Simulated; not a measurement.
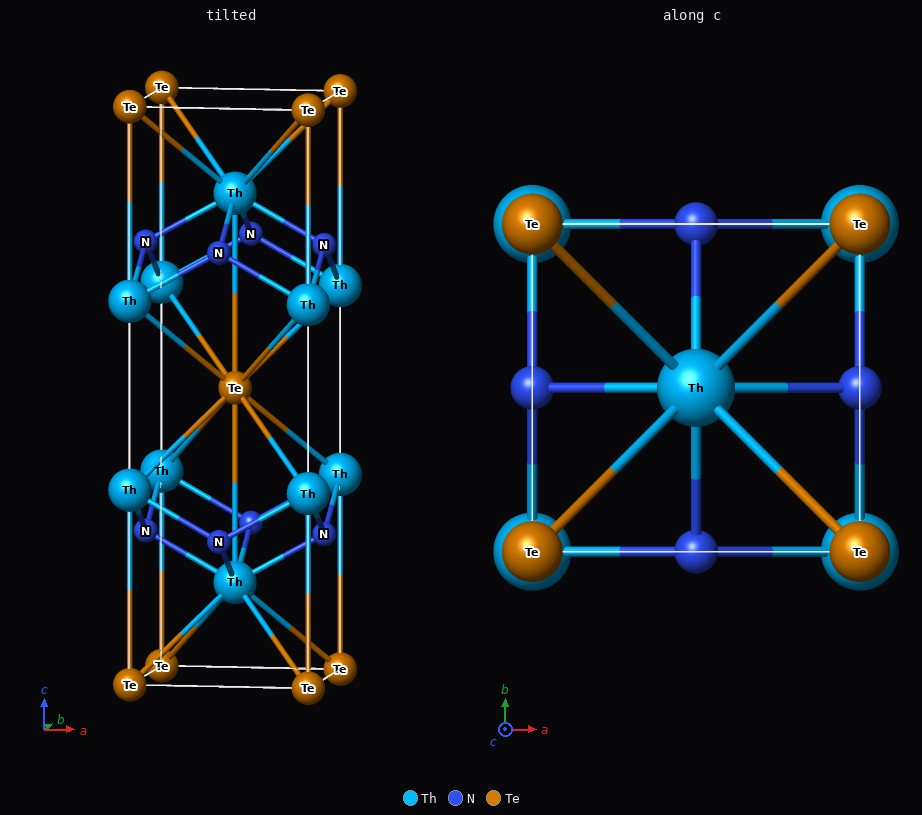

Ball-and-stick representation of a periodic structure, projected slightly off an axis and along the c axis. The frame is the conventional unit cell; atoms at its boundary are shown with their periodic copies. Cell: a = 4.11 Å, b = 4.11 Å, c = 13.17 Å, α = 90.00°, β = 90.00°, γ = 90.00°.

The cell started as a structure type known for this compound. Earlier steps of the study may have refined or changed the cell and positions. It was run through an electronic-structure code as a DFT input.

### Give a description of the structure.

The solid is Th2TeN2. Space group I4/mmm (No. 139), lattice body-centred tetragonal. In terms of structure types, this is ThCr₂Si₂ type. Atoms per cell: 10 (4 Th, 2 Te, 4 N).

Results below were computed with DFT PBE, scalar-relativistic, plane waves, PAW; the settings were a kinetic-energy cutoff of 420 eV, k-points about 0.27 Å⁻¹ apart, Gaussian smearing of 0.05 eV, no spin polarisation.

### Predict the gap.

A semiconductor at this level, with a gap of 1.64 eV, direct.

### How are the electrons shared out in a Bader analysis?

Th +2.25 e; Te -1.19 e; N -1.66 e.

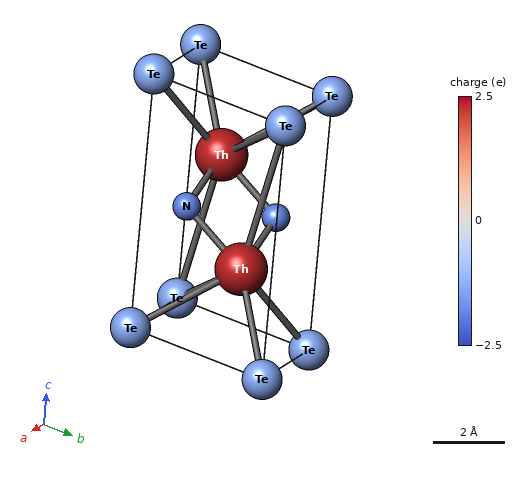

The atoms coloured by those charges. The run's cell of 5 atoms is drawn in a reduced setting, so axes and origin can differ from the first picture.

### Is the geometry at rest?

Yes. All forces vanish to within 0.01 eV/Å. The pressure is 0.0 GPa, close to zero.

Run time: the PBE single point behind this (5 atoms in its input) took 28 s of wall time on 4 threads of Arm Neoverse V2, with a peak memory of 0.73 GiB. The command was `dft run input.yaml --threads 4 --pin off --max-ram 8192MiB --backend cpu --events-out ev --progress --plain --runs-dir out`. The host was shared, so the time is rough. The program was a development build.
